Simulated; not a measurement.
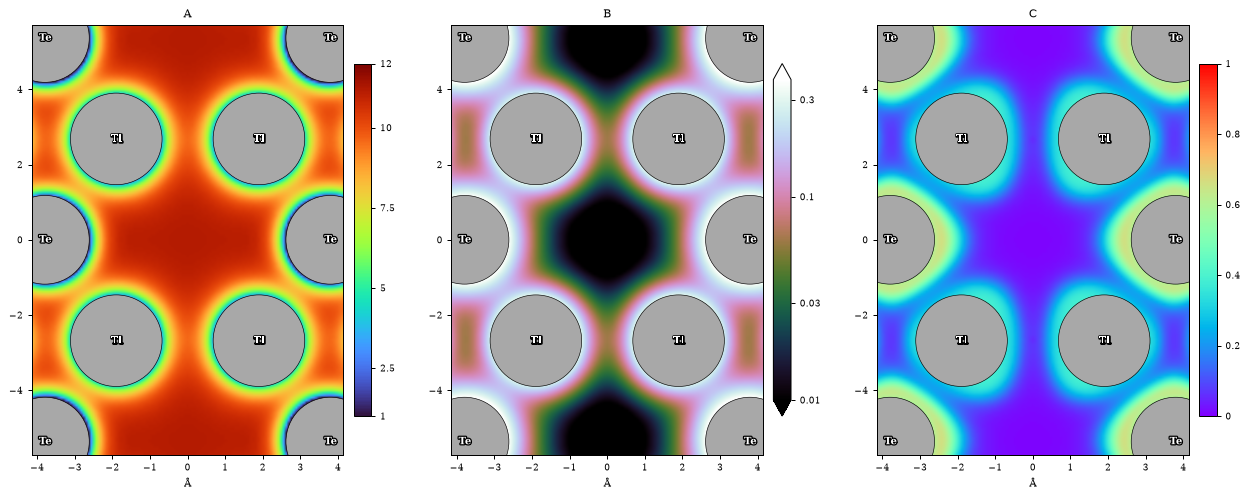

Tl2Te: 3 fields on the (101) plane of the conventional cell, with unlabelled colour scales. Grey discs cover the atomic cores.

Space group Fm-3m; a generated structure, not necessarily the stable one; changed on purpose from its base cell (volume × 1.000 of the coarse rest volume).

The calculation used an electronic-structure code, DFT LDA, scalar-relativistic, plane waves, PAW.

> Match the panels to the quantities (electron localisation function, electrostatic potential energy of an electron and valence pseudo-density).

Panel A: electrostatic potential energy of an electron (low next to the atoms, rising into the space between them). Panel B: valence pseudo-density. Panel C: electron localisation function. From the grid: Tl–Te (3.29 Å): the density is about 0.17 e/Å³ at the midpoint; the ELF peaks at about 0.60 in the valence shell of Te, 1.2 Å from its nucleus, and drops to about 0.20 between the two atoms.

Run time: the LDA single point behind this (3 atoms in its input) needed 2 s of wall time on one thread of Intel Xeon Platinum 8559C (Emerald Rapids), with a peak memory of 0.39 GiB. The host was shared, so the time is rough. The program was a development build.
